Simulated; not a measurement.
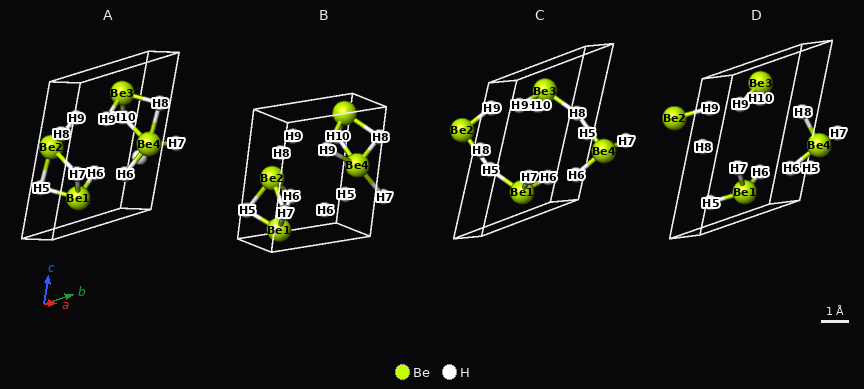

4 geometries from one relaxation of a crystal of Be2H3 (built on the corundum_167 type) (coarse preliminary run), in shuffled order. A ball-and-stick model of the cell of the calculation, reduced to other axes, seen slightly off an axis. Lengths and directions refer to the drawn axes.

Method: DFT PBE, scalar-relativistic, plane waves, PAW. (plane-wave cutoff 420 eV; k-point mesh 8 × 8 × 8; occupations gaussian; smearing width 0.1 eV; no spin polarisation; cell and atoms relaxed; force threshold 0.015 eV/Å; at most 120 steps)

### Put them in the order of the run, from the start to the converged end.

B, A, C, D. They are steps 0, 12, 26, 54, at +353 meV per atom, +141 meV per atom, +36.8 meV per atom relative to the last. The largest move relative to the cell is that of Be2, 2.04 Å along [−1 −1 1]. Largest moves by element: Be 2.04 Å, H 1.37 Å. Cell: a 3.798 → 4.062 Å (+6.9 %), b 3.843 → 4.079 Å (+6.1 %), c 5.478 → 7.060 Å (+28.9 %), α 70.4° → 57.1°, β 70.6° → 56.6°, γ 60.6° → 61.0°. Volume +23.0 %. Some distances before and after: Be2–H6 1.551 → 3.850 Å, Be3–H5 3.592 → 1.668 Å, Be2–H7 1.598 → 3.403 Å, Be2–H5 1.739 → 3.448 Å. New near contacts form: Be2–H10 (1.93 → 1.44 Å), Be2–H8 (2.09 → 1.45 Å), Be2–H9 (1.81 → 1.42 Å), Be4–H5 (1.99 → 1.49 Å). Near contacts open: Be2–H6 (1.55 → 3.85 Å), Be2–H7 (1.60 → 3.40 Å), Be4–H10 (1.54 → 3.22 Å). Among the angles between lasting bonds that change: H5–Be1–H6 75.3° → 99.6°, H6–Be1–H7 89.9° → 107.1°, H5–Be1–H7 93.9° → 109.0°. The space group stays P1 (No. 1). Over 46 accepted moves (54 points after the start) the energy falls by 353 meV per atom. Largest force component: 1.7 eV/Å at the start, 0.014 eV/Å at the end. The pressure goes from 2.13 to 0.00 GPa. The line search rejected the trial steps at points 10, 18, 25, 33, 42, 44 of the run, counted from 0. At 2 points the geometry stayed and the basis and grid were re-selected for the new cell (energy shift of 7.7 meV per atom at most each time). The run took 13 min on 1 thread of Intel(R) Xeon(R) 6975P-C (Granite Rapids), with other jobs on the host, peak memory 0.72 GiB.
